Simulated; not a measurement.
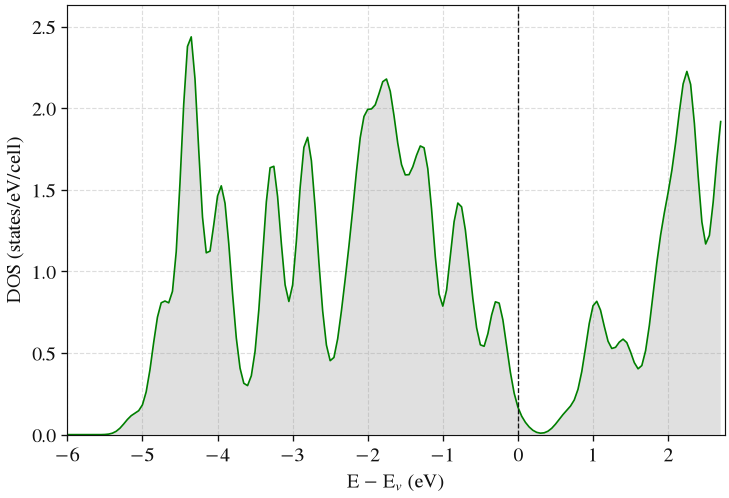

Density of states. Energies are counted from the top of the valence band. The curve is built from the levels of the k mesh with Gaussians 0.3 eV wide, which also blur the band edges.

System: Mg2Si, space group Fm-3m (No. 225), 3 atoms in the cell, antifluorite type, hydrostatic strain +2.0%; a = 4.57 Å, b = 4.57 Å, c = 4.57 Å, α = 60.00°, β = 60.00°, γ = 60.00°.

Level of theory: DFT, HSE06, plane waves, PAW, no spin polarisation, 6×6×6 k mesh.

**Is there a gap at the Fermi level, and how wide?**

There is a gap; over the k points computed it is 0.62 eV (indirect; the smallest direct gap is 2.16 eV).

**How wide is the upper valence band?**

The upper group of valence states starts about 5.1 eV under the valence-band top, with a gap beneath it; it holds about 6 electrons a cell.

Time and hardware: the HSE06 single point behind this (3 atoms in its input) took 73 s of wall time on 4 threads of Intel Xeon at 2.5 GHz (Skylake/Cascade Lake), with a peak memory of 1.4 GiB. The host was shared with other jobs. The program was a development build.
